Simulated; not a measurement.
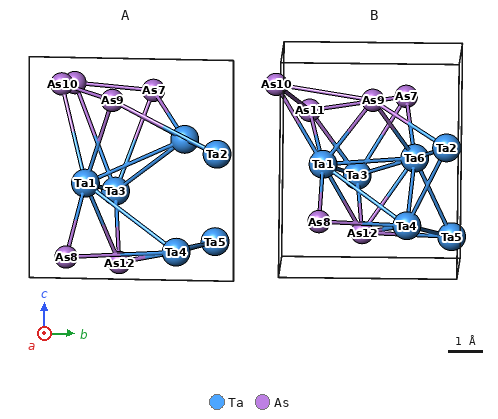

Two geometries of an amorphous cell of composition TaAs (coarse preliminary run), drawn at one scale. One is the start of a relaxation, the other its converged end. The picture is a ball-and-stick view of the cell of the calculation, seen along the a axis.

Method: DFT PBE, scalar-relativistic, plane waves, PAW. Set-up: plane-wave cutoff 420 eV; k-point mesh 2 × 2 × 2; occupations gaussian; smearing width 0.1 eV; mesh shifted by (0.5, 0.5, 0.5); no spin polarisation; cell and atoms relaxed; force threshold 0.04 eV/Å; at most 70 steps.

Q: Which one is relaxed?

A: Structure B is the relaxed one. Case: atoms packed at random at 1.25 times the crystal's volume. The atom that moves furthest relative to the cell is As10 (1.24 Å roughly along [2 −3 −1]). By element the largest moves are As 1.24 Å, Ta 0.80 Å. Cell: a 6.507 → 6.458 Å (−0.8 %), b 6.125 → 5.352 Å (−12.6 %), c 6.637 → 6.446 Å (−2.9 %), α 91.0° → 90.0°, β 93.8° → 82.4°, γ 91.5° → 90.0°. Volume −16.3 %. Near-neighbour distances that change, for instance: As9–As10 5.055 → 2.548 Å, Ta1–As11 4.448 → 2.789 Å, Ta6–As12 4.195 → 2.759 Å, As9–As11 2.380 → 3.721 Å. New near contacts form: Ta1–As11 (4.45 → 2.79 Å), Ta1–Ta6 (3.55 → 2.74 Å), Ta2–As10 (3.94 → 2.67 Å), Ta2–Ta3 (3.39 → 2.74 Å). Near contacts open: As10–As12 (2.38 → 3.64 Å), As11–As12 (2.38 → 3.44 Å), As7–As12 (2.38 → 3.20 Å), As8–As9 (2.38 → 3.43 Å). Bond angles that change, for instance: Ta4–As10–Ta6 68.4° → 124.7°, Ta4–As9–Ta6 71.2° → 118.3°, Ta1–As10–Ta4 123.3° → 170.4°. After 15 accepted moves (16 points after the start) the energy has fallen by 16.704 eV per cell of the calculation. The largest force component goes from 6.1 to 0.018 eV/Å. Pressure: −9.46 GPa at the start and −0.10 GPa at the end. The SCF was repeated once at an unchanged geometry on a basis and grid sized afresh for the cell, which shifted the energy by 1.4 meV per cell of the calculation at most. The run took 2.7 min on 2 threads of Arm Neoverse V1 (shared host), peak memory 0.61 GiB.

Limits of the set-up: the k-point mesh may be coarse for a cell with partly filled bands; the periodic images lie only 6.1 Å apart, so the values are limited by the cell's size.
